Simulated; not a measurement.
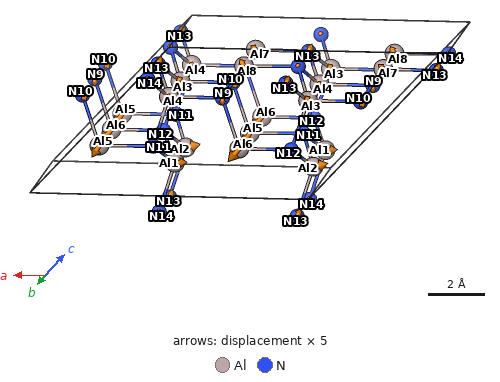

A relaxation of crystalline Al4N3 (a generated structure, set up in P1) (coarse preliminary run). The starting structure is drawn; orange arrows show the displacements (the part carried along by the change of the cell is left out), 5 times their true length.

Style: ball-and-stick. Shown: the larger cell on standard axes (2 times the calculation's cell), from a free direction.

Case: 2 of 8 N atoms taken out at random.

Theory: DFT PBE, scalar-relativistic, plane waves, PAW. Set-up: plane-wave cutoff 420 eV; k-point mesh 3 × 3 × 3; occupations gaussian; smearing width 0.1 eV; no spin polarisation; cell and atoms relaxed; force threshold 0.04 eV/Å; at most 50 steps.

Which element moves most?

Answer. Aluminium: up to 0.13 Å, against 0.06 Å for nitrogen.

What happened in the run?

Answer. Al6 moves most relative to the cell: 0.13 Å along −c. Largest moves by element: Al 0.13 Å, N 0.06 Å. The drawn cell changes as follows: a 10.036 → 9.775 Å (−2.6 %), b 6.260 → 6.276 Å (+0.2 %), c 7.388 → 7.251 Å (−1.8 %), β 132.8° → 132.0°; the volume changes by −3.0 %. Some distances before and after: Al6–N12 1.875 → 1.932 Å, Al1–N11 1.866 → 1.920 Å, Al8–N9 1.878 → 1.928 Å, Al7–N10 1.886 → 1.927 Å. Bond angles that change, for instance: N10–Al5–N11 107.9° → 101.9°, Al3–N10–Al7 110.4° → 104.5°, Al5–N10–Al8 109.2° → 114.9°. The space group, which depends on the tolerance, stays P1 (No. 1). Over 3 accepted moves (5 points after the start) the energy falls by 24.6 meV per atom. Largest force component: 1.2 eV/Å at the start, 0.019 eV/Å at the end. The pressure goes from −0.56 to −0.14 GPa. The line search rejected the trial step at point 2 of the run, counted from 0. At 1 point the geometry stayed and the basis and grid were re-selected for the new cell (energy shift of 0.7 meV per atom at most each time). The run took 38 s on 4 threads of Intel(R) Xeon(R) Processor @ 2.50GHz (Skylake/Cascade Lake), on a shared host, peak memory 0.53 GiB.
